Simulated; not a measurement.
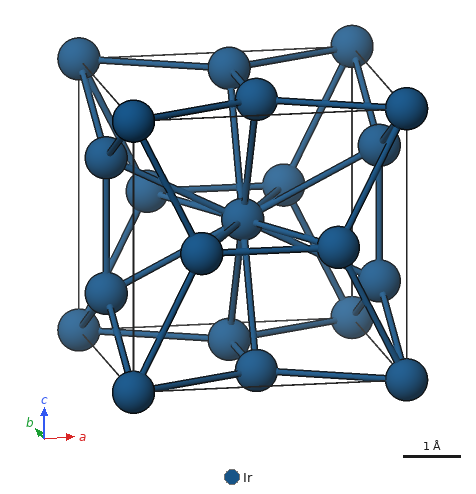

We look at a ball-and-stick model of the crystal slightly off an axis. The frame is the conventional unit cell; atoms at its boundary are shown with their periodic copies.

Cell constants: a = 4.944 Å, b = 4.944 Å, c = 4.944 Å, α = 90.00°, β = 90.00°, γ = 90.00°.

Bond cut-offs: Ir–Ir up to 2.77 Å (cut-off distances).

### Give the number of atoms in the outlined cell.

8 (iridium), counting shared atoms by their share.

### Give the space group.

Pm-3n (No. 223), with Ir on 2a and Ir on 6c.

### To which structure type does it belong?

Β-tungsten (A15) type.

The structure was taken from a textbook structure type filled with this element (whether it is the usual form wasn't checked). The final geometry of a relaxation with DFT PBE, scalar-relativistic, plane waves, PAW is shown.

Run time: the PBE cell relaxation behind this (8 atoms in its input) took 3.8 min of wall time on one thread (processor not recorded). The program was a development build.
